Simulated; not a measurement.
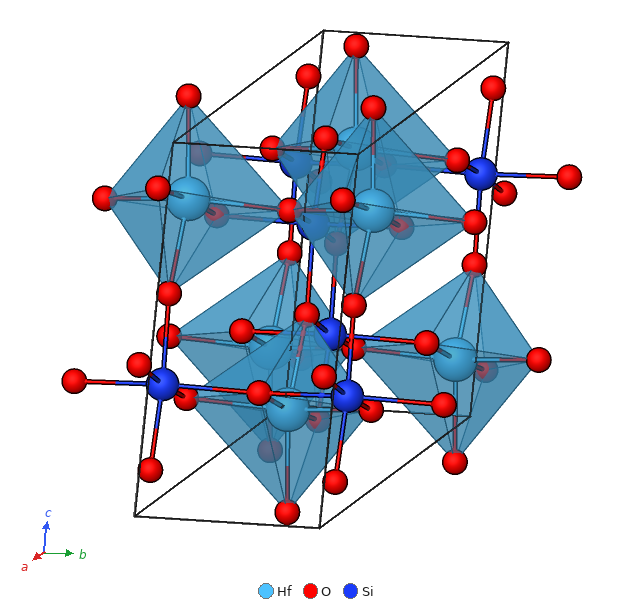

The figure gives a polyhedral picture of the atoms, viewed slightly off an axis. The edges of the conventional unit cell are marked. Some neighbours outside the box are added.

HfSiO₄, space group C2/m (No. 12), a = 10.376 Å, b = 3.745 Å, c = 7.371 Å, α = 90.00°, β = 111.03°, γ = 90.00°. The initial geometry was a structure type filled with these elements by a generator (whether the compound takes this form wasn't checked). Earlier steps of the study, as a rule a relaxation of our own, may have changed the cell and positions, so they can lie some per cent off the listed ones. The program was used for an electronic-structure calculation on it.

This one geometry was computed with an electronic-structure code (DFT, plane waves, PAW) at five levels of theory: HSE06, r2SCAN, PBE, PBE with spin-orbit coupling and PBE0. It was relaxed beforehand with r2SCAN.

Which level gives the highest pressure at this volume, and what does that say about its equilibrium volume?

Answer. Highest: PBE (6.1 GPa) and PBE with spin-orbit coupling (5.9 GPa), which points to the largest equilibrium volume. Lowest, with the smallest volume: HSE06 (-0.4 GPa), r2SCAN (0.0 GPa) and PBE0 (-0.4 GPa). Levels within 0.5 GPa of each other can't be told apart.

How does the band gap change with the level of theory?

Answer. PBE with spin-orbit coupling: a gap of 4.32 eV, indirect, though the smallest direct gap is only 9 meV larger; PBE: a gap of 4.33 eV, indirect, though the smallest direct gap is only 9 meV larger; r2SCAN: a gap of 4.81 eV, indirect, though the smallest direct gap is only 7 meV larger; HSE06: a gap of 5.98 eV, direct; PBE0: a gap of 6.75 eV, direct.

Collect the results in a table.

Answer.
| level | cutoff (eV) | k-mesh of the run's cell | gap (eV) | pressure (GPa) |
| --- | --- | --- | --- | --- |
| HSE06 | 420 | 4×4×2 | 5.98 | -0.4 |
| r2SCAN | 500 | 8×8×4 | 4.81 | 0.0 |
| PBE | 420 | 8×8×4 | 4.33 | 6.1 |
| PBE with spin-orbit coupling | 420 | 8×8×4 | 4.32 | 5.9 |
| PBE0 | 420 | 4×4×2 | 6.75 | -0.4 |

Gaps are taken on the k-mesh, the band path or extra points of each run.

Run times: 5 timed runs behind this (inputs of 12 atoms) needed 4 to 39 s of wall time each (median 8.4 s), on one NVIDIA H100 GPU, with 2 threads of AMD EPYC 7R13 (Zen 3). Of these: r2SCAN single point, 4 s; PBE band structure, 4.3 s; HSE06 single point, 39 s; PBE0 single point, 39 s. Each time covers all that its run computed. The hosts were shared with other jobs. The program was a development build.
